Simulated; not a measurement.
## Band-structure calculation of HfO2

System: HfO2 (P4₂/mnm, 6 atoms in the cell).
Method: DFT, PBE, plane waves, PAW, no spin polarisation.

The structure was built on a prototype by a generator. The geometry comes from this level: r2SCAN (a point of a series of strains). It belongs to a series of runs on one base structure; here: hydrostatic strain -3.0%. Figures and captions count atoms from 1; the log counts them from 0 in places.

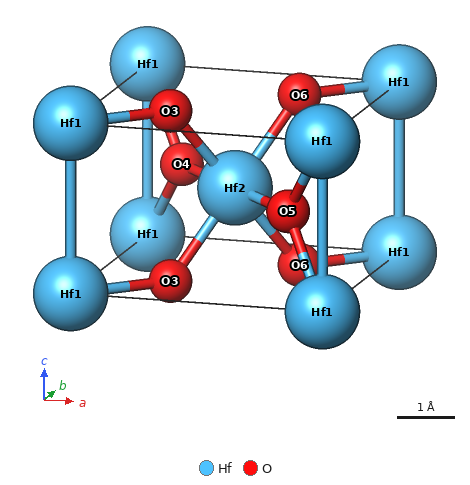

Fig. 1: The structure (ball-and-stick view of the cell of the calculation, seen slightly off an axis; atoms are numbered from 1 in the order of the input). An atom can appear more than once, as a periodic image. Near neighbours in the periodic cell (some may lie outside the picture): Hf has 2 Hf at 3.12 Å and 6 O at 2.01 to 2.03 Å; O has 3 Hf at 2.01 to 2.03 Å.

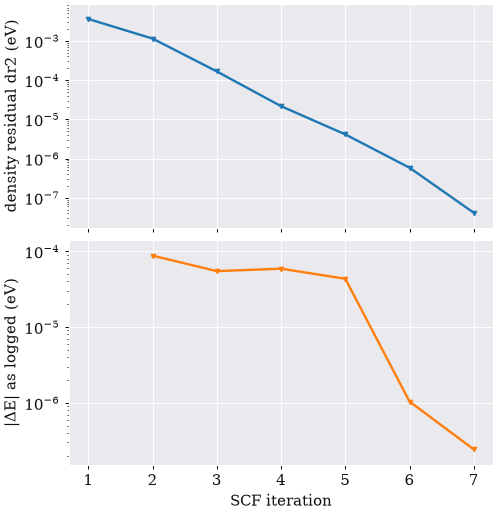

Fig. 2: Convergence of the self-consistent field: density residual dr2 and size of the energy change against the SCF iteration. The residual falls at every step.

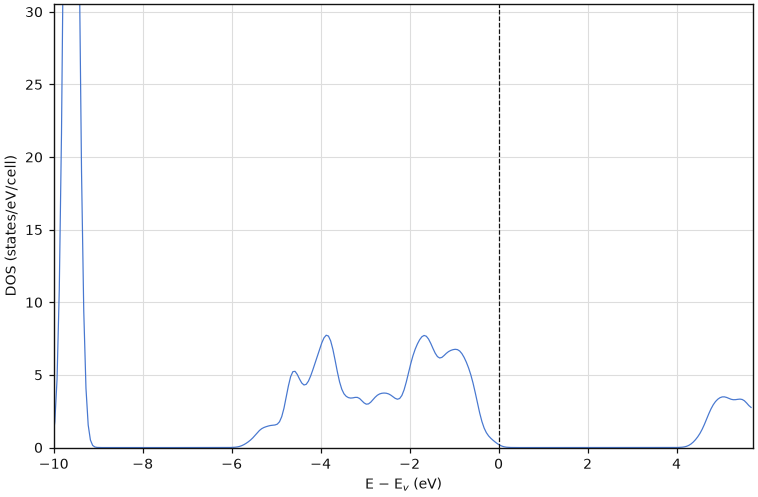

Fig. 3: Density of states (the curve is built from the levels of the k mesh with Gaussians 0.3 eV wide, which also blur the band edges), with energies from the valence-band top. There is a gap of 4.25 eV on the k-point mesh. Small ripples come from the finite k-point mesh.

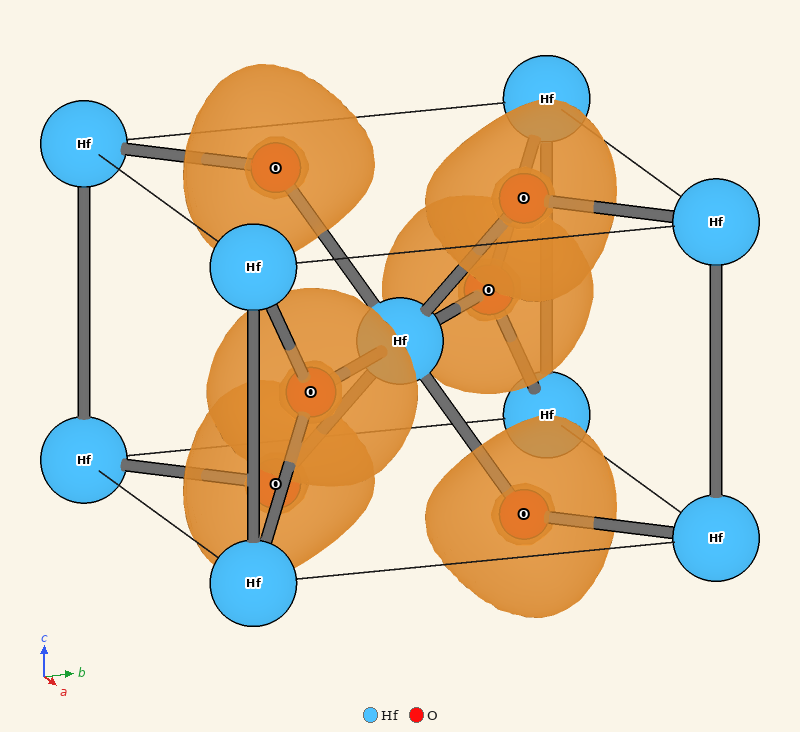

Fig. 4: Isosurface of the ELF at 0.6 (orange), seen slightly off an axis. Core shells and regions of very low density are left out. Sticks mark near contacts. The outline is the cell set on symmetry axes. Profiles from the grid: Hf–O (2.01 Å): the ELF peaks at about 0.85 in the valence shell of O, 0.6 Å from its nucleus, and drops to about 0.20 between the two atoms. Hf–Hf (3.12 Å): the ELF is about 0.10 at the midpoint. The plotted fields are those of the smooth pseudo-waves, so they aren't physical inside the PAW spheres.

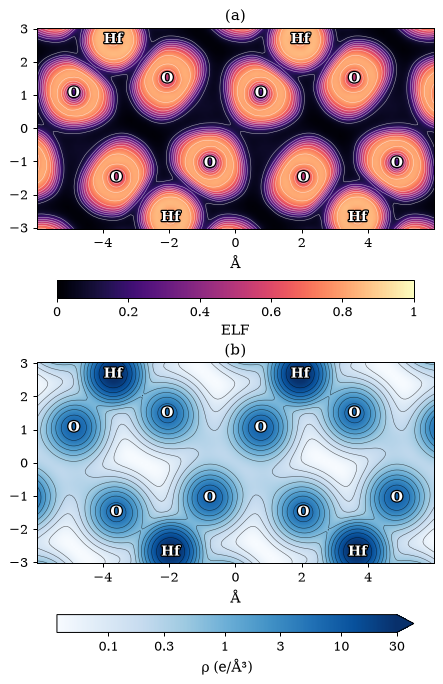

Fig. 5: (a) ELF; (b) valence charge density (pseudo) on the (111) plane of the conventional cell. Hf–O (2.01 Å): the density is about 0.92 e/Å³ at the midpoint; the ELF peaks at about 0.85 in the valence shell of O, 0.6 Å from its nucleus, and drops to about 0.20 between the two atoms. Away from the nuclei the density in this plane falls to 0.04 e/Å³ at its lowest. The strong features right at Hf lie inside the PAW spheres (semicore, d or f shells) and say nothing about bonding.

These pictures come from the run below.

### The input
```yaml
crystal:
  lattice:
    - [4.6931337186, 0.0, 0.0]
    - [0.0, 4.6931337186, 0.0]
    - [0.0, 0.0, 3.1234097095]
  atoms:
    - { symbol: Hf, position: [0.0, 0.0, 0.0] }
    - { symbol: Hf, position: [0.5, 0.5, 0.5] }
    - { symbol: O, position: [0.303505078, 0.303505078, 0.0] }
    - { symbol: O, position: [0.196494922, 0.803505078, 0.5] }
    - { symbol: O, position: [0.803505078, 0.196494922, 0.5] }
    - { symbol: O, position: [0.696494922, 0.696494922, 0.0] }
kpoints:
  mp_grid: { grid: [6, 6, 8] }
  band_path:
    path:
      - [0.0, 0.0, 0.0]
      - [0.0, 0.5, 0.0]
      - [0.5, 0.5, 0.0]
      - [0.0, 0.0, 0.5]
      - [0.0, 0.5, 0.5]
      - [0.5, 0.5, 0.5]
    npoints: 1
hamiltonian:
  xc: pbe
scf:
  occupations: { method: fermi_dirac, width: 0.02 }
  n_extra_bands: 5
output:
  forces: true
  stress: true
  eigenvalues: true
  write_density: true
  write_potential: true
  elf: true
  volumetric_format: npy
```

Run as:
```bash
dft run input.yaml --threads 2 --pin off --max-ram 20275MiB --backend cpu --events-out ev --progress --plain --runs-dir out
```

### The program's output
```
scf.n_extra_bands = 5 over 38 filled bands (N_el = 76.0): the run solves 43 bands
Engine: dft, x86_64-unknown-linux-gnu
Pseudopotentials: kind: paw
Pseudopotential: Hf, paw, valence charge 26, recommended cutoff 420 eV (normal), Hf.paw
Pseudopotential: O, paw, valence charge 6, recommended cutoff 420 eV (normal), O.paw
Functional definition: PBE
  parameter kappa = 0.804
  parameter beta = 0.06672455060314922
  exchange = pbe_x(kappa = kappa, mu = beta*pi^2/3)
  correlation = pbe_c(beta = beta)
Crystal: 6 atoms, lattice volume = 68.795 Å³
Basis set: ecut = 420 eV, 1379 PW (Γ), exchange–correlation on 64×64×48 points (8 copies of the dense FFT grid, shifted against one another)
Bands: 43, of which v1, the nominal top of the filled ones, is band 38 counted from 1 (37 counted from 0)
Symmetry: 16 space group operations
Space group: P42/mnm (ITA 136), of the structure as read, at distance tolerance 4.1e-5 Å
k-points: 50 of 288
Non-local potential: Hf, projectors of the file, l = 0: 3, l = 1: 2, l = 2: 2, l = 3: 3
Non-local potential: O, projectors of the file, l = 0: 2, l = 1: 2, l = 2: 1
PAW form: soft (Blöchl's): semilocal exchange-correlation on the pseudo side does not see the compensation charge
PAW one-centre angular grid: Hf, 590 points (default); XC on 64 Gauss nodes
PAW one-centre angular grid: O, 110 points (default); XC on 64 Gauss nodes
Initial density: superposition of atomic densities (neutral atoms: chi_scale 0, normalization atom), corrected by the library's trained network
Initial wavefunctions: pseudopotential atomic-orbital guess
Functional: x = pbe(κ = 0.804, μ = 0.2195149727645171), c = pbe(β = 0.06672455060314922)
SCF iter   1: F=—  HF=-33722.490825 eV  |F-HF|=—  |Δ(HF+E_count)|=         —  Δρ=2.71e-3  dr2=3.60e-3  ethr=1.77e-3  ⟨swp⟩=6.3  Hψ=7063  notcnv=0
preconditioner: auto → Resta (q_TF=auto, 2.774 Å⁻¹)  ε∞=5.8  [insulator: Δε(μ)=4.264 eV  Ē_g=17.259 eV  σ=0.020 eV  W_gap=1.00  n_scr=30 (ndim 8)  ℏωp=38.0 eV  f_vac=0.075  D(μ)=0.00/eV (n_scr^D=0)  ε∞_Penn≈5.8]
SCF iter   2: F=—  HF=-33722.490737 eV  |F-HF|=—  |Δ(HF+E_count)|=   8.74e-5  Δρ=1.47e-3  dr2=1.14e-3  ethr=4.73e-6  ⟨swp⟩=2.0  Hψ=4270  notcnv=0  defer=20
SCF iter   3: F=—  HF=-33722.490792 eV  |F-HF|=—  |Δ(HF+E_count)|=   5.46e-5  Δρ=5.32e-4  dr2=1.66e-4  ethr=1.50e-6  ⟨swp⟩=2.0  Hψ=3900  notcnv=0  defer=21
SCF iter   4: F=—  HF=-33722.490733 eV  |F-HF|=—  |Δ(HF+E_count)|=   5.88e-5  Δρ=1.97e-4  dr2=2.16e-5  ethr=2.19e-7  ⟨swp⟩=2.0  Hψ=4000  notcnv=0  defer=21
SCF iter   5: F=—  HF=-33722.490776 eV  |F-HF|=—  |Δ(HF+E_count)|=   4.33e-5  Δρ=9.12e-5  dr2=4.12e-6  ethr=2.85e-8  ⟨swp⟩=2.0  Hψ=3608  notcnv=0  defer=20
SCF iter   6: F=—  HF=-33722.490778 eV  |F-HF|=—  |Δ(HF+E_count)|=   1.04e-6  Δρ=2.80e-5  dr2=5.83e-7  ethr=5.42e-9  ⟨swp⟩=2.1  Hψ=3734  notcnv=0  defer=21
SCF iter   7: F=-33722.490778 eV  HF=-33722.490778 eV  |F-HF|=8.11e-9  |Δ(HF+E_count)|=   2.43e-7  Δρ=6.83e-6  dr2=4.15e-8  ethr=1.32e-10  ⟨swp⟩=10.0  Hψ=16463  notcnv=0
SCF 1 converged in 7 iterations: F = -33722.490778 eV  dr2 = 4.15e-8
  greatest PAW one-centre occupation: 0.999 electrons in one spin orbital (limit 2), on the Hf atom at site 1 (counted from 0), in its partial waves of l = 0
NSCF: frozen V_eff on 6 k-points
SCF converged after 7 iterations
Free energy (F): -33722.490778 eV
Harris-Foulkes:  -33722.490778 eV  (|F-HF|=8.11e-9)
Internal energy: -33722.490778 eV  (E = F + TS)
E sigma→0 (E₀):  -33722.490778 eV
Fermi energy:    16.133630 eV
--- Per-component energies (eV) ---
  E_band       = 15.570917
  E_kinetic    = 1561.131867
  E_local      = -12521.240645  (includes V_loc(G=0)·N_el)
  E_nonlocal   = -2290.212020
  E_hartree    = 5742.429430
  E_xc         = -899.737347
  E_vxc        = -914.928581  (∫ρ·V_xc dr)
  E_paw        = -14492.729770  (= ΣΔE_a)
  E_vpaw       = 2695.960488  (= ΣTr[D̂ρ^β])
  E_aug_tail   = 0.010042  (compensation charges beyond the density's cutoff)
  E_ewald      = -10822.142336
  E_smearing   = -0.000000  (= −TS)
  E_closure    = 0.000000  (closes the sum)
  Σ components = -33722.490778   (vs F -33722.490778, Δ=0.00e0)
--- Forces (eV/Å), atoms counted from 1 ---
  atom   1  Hf     0.00000000    -0.00000000     0.00000000
  atom   2  Hf     0.00000000     0.00000000     0.00000000
  atom   3  O     -0.02665826    -0.02665826     0.00000000
  atom   4  O      0.02665826    -0.02665826     0.00000000
  atom   5  O     -0.02665826     0.02665826     0.00000000
  atom   6  O      0.02665826     0.02665826     0.00000000
  max |Σ_I F_I| component: 6.94e-18 eV/Å
--- Stress (GPa, compression-positive) ---
       28.754116       0.000000       0.000000
        0.000000      28.754116       0.000000
        0.000000       0.000000      34.245698
  P = ⅓ Tr σ = 30.5846 GPa (305.846 kbar)
--- Band table (eV; the first three rows and the last of 50) ---
  k-point 0: bands = ["-45.8432", "-45.8271", "-15.0483", "-15.0483", "-14.6271", "-14.6271", "-14.4796", "-14.3900", "-3.9763", "-3.1328", "-1.6761", "-1.6761", "4.3128", "4.3128", "4.3254", "4.3777", "4.3849", "4.3849", "4.3984", "4.3984", "4.4207", "4.4304", "4.4470", "4.4536", "4.5575", "4.5575", "8.2167", "8.6079", "9.1810", "10.2410", "10.2410", "12.1981", "12.1981", "12.4868", "13.4286", "13.6797", "13.6797", "14.0081", "18.2584", "18.4443", "19.6833", "20.1064", "20.1064"]
  k-point 1: bands = ["-45.8380", "-45.8231", "-15.0120", "-15.0120", "-14.6236", "-14.6236", "-14.6110", "-14.5327", "-3.7478", "-2.9613", "-1.8168", "-1.8168", "4.3200", "4.3200", "4.3316", "4.3764", "4.3876", "4.3876", "4.3997", "4.3997", "4.4166", "4.4240", "4.4392", "4.4434", "4.5386", "4.5386", "8.5144", "8.8354", "9.3591", "10.2355", "10.2355", "11.9931", "12.3798", "12.3798", "12.8472", "13.4836", "13.4836", "13.8868", "18.6139", "18.9687", "19.5601", "20.0361", "20.0361"]
  k-point 2: bands = ["-45.8252", "-45.8137", "-14.9185", "-14.9185", "-14.9116", "-14.8585", "-14.6196", "-14.6196", "-3.1948", "-2.5774", "-2.1490", "-2.1490", "4.3394", "4.3394", "4.3544", "4.3696", "4.3918", "4.3918", "4.4049", "4.4049", "4.4065", "4.4088", "4.4094", "4.4470", "4.4961", "4.4961", "9.2882", "9.3754", "9.8754", "10.3046", "10.3046", "10.9879", "11.7604", "12.6202", "12.6202", "13.0677", "13.0677", "13.4553", "19.3229", "19.4108", "19.9528", "20.1246", "20.1246"]
  k-point 49: bands = ["-45.8037", "-45.8037", "-15.2897", "-15.2897", "-14.7537", "-14.7537", "-14.6554", "-14.6554", "-2.6693", "-2.6693", "-2.1516", "-2.1516", "4.3686", "4.3686", "4.3871", "4.3871", "4.3954", "4.3954", "4.3959", "4.3959", "4.4023", "4.4023", "4.4360", "4.4360", "4.4490", "4.4490", "9.6888", "9.6888", "9.8168", "9.8168", "10.8247", "10.8247", "12.0476", "12.0476", "12.8101", "12.8101", "13.5976", "13.5976", "19.5775", "19.5775", "20.3568", "20.3568", "21.1149"]
```

### File bands.tsv
```
# k_distance	band_0	band_1	band_2	band_3	band_4	band_5	band_6	band_7	band_8	band_9	band_10	band_11	band_12	band_13	band_14	band_15	band_16	band_17	band_18	band_19	band_20	band_21	band_22	band_23	band_24	band_25	band_26	band_27	band_28	band_29	band_30	band_31	band_32	band_33	band_34	band_35	band_36	band_37	band_38	band_39	band_40	band_41	band_42
# fermi_ev = 16.133630
# lock_threshold_ev = 1e-6
# [0, 0, 0] at k_distance = 0.000000
# [0, 0.5, 0] at k_distance = 0.669402
# [0.5, 0.5, 0] at k_distance = 1.338804
# [0, 0, 0.5] at k_distance = 2.720062
# [0, 0.5, 0.5] at k_distance = 3.389464
# [0.5, 0.5, 0.5] at k_distance = 4.058866
# levels_relative_to = fermi_ev
# free_energy_ev = -33722.490778
# largest_residual_norms_ev = 1.759e-3 3.613e-3 1.978e-4 1.339e-3 3.843e-4 1.532e-3 5.380e-4 1.264e-3 4.496e-4 5.972e-4 7.713e-4 1.148e-3 1.992e-3 2.196e-3 2.154e-3 2.859e-3 1.722e-3 1.874e-3 1.918e-3 2.298e-3 2.531e-3 2.814e-3 2.090e-3 2.653e-3 1.158e-3 1.420e-3 7.820e-4 8.506e-4 1.167e-3 1.340e-3 1.056e-3 1.383e-3 9.969e-4 1.143e-3 6.322e-4 1.488e-3 1.155e-3 1.216e-3 6.425e-4 8.289e-4 9.129e-4 1.814e-3 2.069e-3
0.000000	-61.976782	-61.960693	-31.181928	-31.181928	-30.760735	-30.760735	-30.613217	-30.523604	-20.109898	-19.266472	-17.809770	-17.809770	-11.820874	-11.820874	-11.808208	-11.755910	-11.748736	-11.748736	-11.735202	-11.735202	-11.712927	-11.703255	-11.686627	-11.679984	-11.576097	-11.576097	-7.916950	-7.525727	-6.952610	-5.892677	-5.892677	-3.935533	-3.935533	-3.646781	-2.705030	-2.453962	-2.453962	-2.125488	2.124785	2.310719	3.549708	3.972762	3.972762
0.669402	-61.968698	-61.968698	-31.019100	-31.019100	-30.946191	-30.946191	-30.568323	-30.568323	-19.188742	-19.188742	-18.402751	-18.402751	-11.775893	-11.775893	-11.772197	-11.772197	-11.755760	-11.755760	-11.742195	-11.742195	-11.707841	-11.707841	-11.705831	-11.705831	-11.692679	-11.692679	-6.465610	-6.465610	-5.758997	-5.758997	-5.207696	-5.207696	-4.937001	-4.937001	-3.528404	-3.528404	-2.806576	-2.806576	2.905831	2.905831	4.729254	4.729254	4.968429
1.338804	-61.968649	-61.968649	-31.215390	-31.215390	-30.741017	-30.741017	-30.567956	-30.567956	-19.603072	-19.603072	-17.887604	-17.887604	-11.821416	-11.821416	-11.782854	-11.782854	-11.743967	-11.743967	-11.725254	-11.725254	-11.707534	-11.707534	-11.682268	-11.682268	-11.617507	-11.617507	-7.720000	-7.720000	-5.984618	-5.984618	-4.568820	-4.568820	-4.097233	-4.097233	-3.119647	-3.119647	-2.749810	-2.749810	2.392026	2.392026	4.052296	4.052296	5.154537
2.720062	-61.937365	-61.937365	-31.426032	-31.426032	-30.879402	-30.879402	-30.784125	-30.784125	-18.736584	-18.736584	-18.381610	-18.381610	-11.767727	-11.767727	-11.749875	-11.749875	-11.742187	-11.742187	-11.732731	-11.732731	-11.731245	-11.731245	-11.697501	-11.697501	-11.690153	-11.690153	-6.345955	-6.345955	-5.517728	-5.517728	-5.380864	-5.380864	-4.471606	-4.471606	-4.112918	-4.112918	-3.031216	-3.031216	4.027272	4.027272	4.481717	4.481717	4.580078
3.389464	-61.937322	-61.937322	-31.478429	-31.478429	-30.825633	-30.825633	-30.778134	-30.778134	-19.312173	-19.312173	-17.729995	-17.729995	-11.785450	-11.785450	-11.755670	-11.755670	-11.739848	-11.739848	-11.735511	-11.735511	-11.724315	-11.724315	-11.713270	-11.713270	-11.613960	-11.613960	-7.172207	-7.172207	-5.987342	-5.987342	-4.436432	-4.436432	-4.027488	-4.027488	-3.751202	-3.751202	-3.017360	-3.017360	2.367651	2.367651	4.842764	4.842764	5.463018
4.058866	-61.937281	-61.937281	-31.423356	-31.423356	-30.887307	-30.887307	-30.789077	-30.789077	-18.802960	-18.802960	-18.285219	-18.285219	-11.765076	-11.765076	-11.746521	-11.746521	-11.738187	-11.738187	-11.737684	-11.737684	-11.731341	-11.731341	-11.697603	-11.697603	-11.684604	-11.684604	-6.444803	-6.444803	-6.316817	-6.316817	-5.308889	-5.308889	-4.086029	-4.086029	-3.323533	-3.323533	-2.536024	-2.536024	3.443824	3.443824	4.223120	4.223120	4.981319
```

### File rho_z.tsv
```
# z_ang	rho[e/angstrom^3]
# format = dft-planar-average/11
# lattice	4.693133719	0.000000000	0.000000000
# lattice	0.000000000	4.693133719	0.000000000
# lattice	0.000000000	0.000000000	3.123409710
# sites	6
# site	72	0.000000000	0.000000000	0.000000000
# site	72	2.346566859	2.346566859	1.561704855
# site	8	1.424389915	1.424389915	0.000000000
# site	8	0.922176944	3.770956775	1.561704855
# site	8	3.770956775	0.922176944	1.561704855
# site	8	3.268743803	3.268743803	0.000000000
0.000000	1.867152e0
0.130142	1.750421e0
0.260284	1.444126e0
0.390426	1.059612e0
0.520568	7.203120e-1
0.650710	5.041771e-1
0.780852	4.323923e-1
0.910994	5.041771e-1
1.041137	7.203120e-1
1.171279	1.059612e0
1.301421	1.444126e0
1.431563	1.750421e0
1.561705	1.867152e0
1.691847	1.750421e0
1.821989	1.444126e0
1.952131	1.059612e0
2.082273	7.203120e-1
2.212415	5.041771e-1
2.342557	4.323923e-1
2.472699	5.041771e-1
2.602841	7.203120e-1
2.732983	1.059612e0
2.863126	1.444126e0
2.993268	1.750421e0
```

### File v_z.tsv
```
# z_ang	v_es[eV]	v_tot[eV]
# format = dft-planar-average/11
# xc	pbe
# density_cutoff_ev	1680
# datasets	Hf=:simpson_from_first_knot:soft	O=:simpson_from_first_knot:soft
# lattice	4.693133719	0.000000000	0.000000000
# lattice	0.000000000	4.693133719	0.000000000
# lattice	0.000000000	0.000000000	3.123409710
# sites	6
# site	72	0.000000000	0.000000000	0.000000000
# site	72	2.346566859	2.346566859	1.561704855
# site	8	1.424389915	1.424389915	0.000000000
# site	8	0.922176944	3.770956775	1.561704855
# site	8	3.770956775	0.922176944	1.561704855
# site	8	3.268743803	3.268743803	0.000000000
0.000000	6.520807e0	-6.121783e0
0.130142	6.845829e0	-5.623012e0
0.260284	7.770709e0	-4.280857e0
0.390426	9.103507e0	-2.399937e0
0.520568	1.068925e1	-2.383886e-1
0.650710	1.211989e1	1.629103e0
0.780852	1.267345e1	2.348312e0
0.910994	1.211989e1	1.629103e0
1.041137	1.068925e1	-2.383886e-1
1.171279	9.103507e0	-2.399937e0
1.301421	7.770709e0	-4.280857e0
1.431563	6.845829e0	-5.623012e0
1.561705	6.520807e0	-6.121783e0
1.691847	6.845829e0	-5.623012e0
1.821989	7.770709e0	-4.280857e0
1.952131	9.103507e0	-2.399937e0
2.082273	1.068925e1	-2.383886e-1
2.212415	1.211989e1	1.629103e0
2.342557	1.267345e1	2.348312e0
2.472699	1.211989e1	1.629103e0
2.602841	1.068925e1	-2.383886e-1
2.732983	9.103507e0	-2.399937e0
2.863126	7.770709e0	-4.280857e0
2.993268	6.845829e0	-5.623012e0
```

### Results in brief

- outcome: converged
- space group (tolerance 0.01 Å): P4₂/mnm (136)
- electrons treated: 76
- free energy: −33722.4908 eV
- Fermi energy: 16.134 eV
- gap on the k-point mesh: 4.25 eV
- pressure: 30.58 GPa
- largest force (length of the vector): 0.038 eV/Å
- hardware: 2 threads of AMD EPYC (Zen 3), 288 GiB of memory available, shared host
- wall time: 3.9 s (CPU time 7.5 s)
- peak memory: 0.63 GiB

### Notes

Spin–orbit coupling is left out, which matters for Hf. The cell is under a pressure of 31 GPa at this level, so it is not at its volume of zero pressure.
